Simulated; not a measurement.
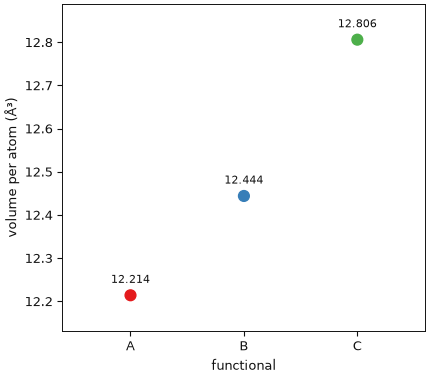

Plotted: volume per atom by functional for BaSrTi₂O₆. The labels are replaced by letters. In alphabetical order the cases are: PBE; PBEsol; r2SCAN.

Calculation: relaxed lattice of one prototype by several density functionals, zero stress, symmetry kept, spin-unpolarised plane waves.

```json
{"setting": "prototype", "value": "tetragonal perovskite A host"}
{"setting": "atoms in cell", "value": "10"}
{"setting": "periodic directions", "value": "3"}
```

**Which letter stands for which functional?**

A: PBEsol (12.2 Å³); B: r2SCAN (12.4 Å³); C: PBE (12.8 Å³).

Time and hardware: 3 timed runs behind this (inputs of 10 atoms) took 2 to 4.2 min of wall time each, on 2 threads of AMD EPYC 7R13 (Zen 3). The machines were shared, and the program was a development build.
